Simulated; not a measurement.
System: ZnO, space group F-43m (No. 216) (one of a set of cubic test structures, which need not be the stable phase).

One of the inputs:
```
crystal:
  lattice:
    - [0.0, 2.294496177156, 2.294496177156]
    - [2.294496177156, 0.0, 2.294496177156]
    - [2.294496177156, 2.294496177156, 0.0]
  atoms:
    - { symbol: Zn, position: [0.0, 0.0, 0.0] }
    - { symbol: O, position: [0.25, 0.25, 0.25] }
kpoints:
  mp_grid: { grid: [4, 4, 4] }
hamiltonian:
  xc: hse06
  pseudopotentials: { kind: paw }
scf:
  occupations: { method: fermi_dirac, width: 0.05 }
  convergence: { dr2_threshold: "1e-10 eV" }
  exx: { energy_threshold: "2e-8 eV", singularity: regularized }
output:
  forces: true
  stress: true
  eigenvalues: true
```

Command:
```bash
dft run input.yaml --threads 2
```

Computed with a development build: equation of state of a cubic crystal from periodic Kohn-Sham density functional theory without spin; pressure corrected for the finite basis. Level: HSE06.

structure type zinc blende; atoms in cell 2; space group number 216; lattice centring face-centred primitive; k mesh 4×4×4; occupation method Fermi–Dirac; occupation width 0.05 eV; wave cutoff 420 eV; datasets soft-1 PAW; density tolerance 1e-10 eV; bands 13; density cutoff ratio 4; search for lower states default; exchange singularity regularized.

Describe the result: the energy above the lowest point and pressure against volume. The volume takes the values 11.34, 11.71, 12.08, 12.45, 12.82 Å³/atom.

The energy above the lowest point is 14.1 meV/atom at volume 11.34 Å³/atom and 25.5 meV/atom at 12.82 Å³/atom; the lowest computed point is at volume 12.08 Å³/atom (0.0 meV/atom), and no other minimum shows. The pressure falls from 8.3 GPa at volume 11.34 Å³/atom to −8.8 GPa at 12.82 Å³/atom, and changes sign near 11.94 Å³/atom.

| volume (Å³/atom) | energy above the lowest point (meV/atom) | pressure (GPa) |
| --- | --- | --- |
| 11.34 | 14.1 | 8.3 |
| 11.71 | 1.4 | 2.9 |
| 12.08 | 0.0 | −1.7 |
| 12.45 | 8.9 | −5.5 |
| 12.82 | 25.5 | −8.8 |

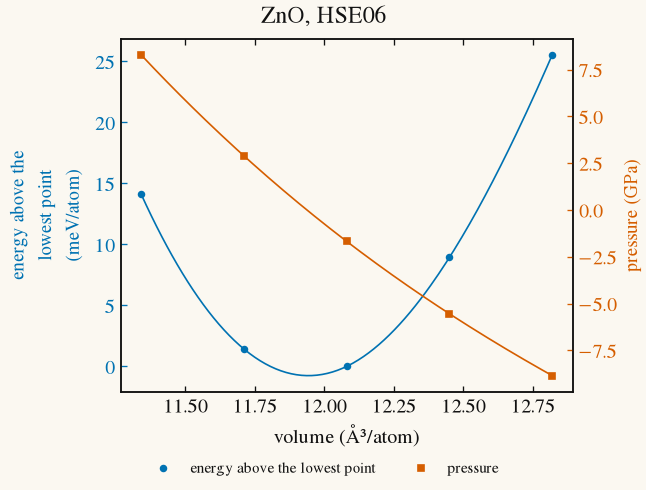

Keep in mind: cubic model structure, not the ambient form; modest k-mesh, values are not fully converged in k.
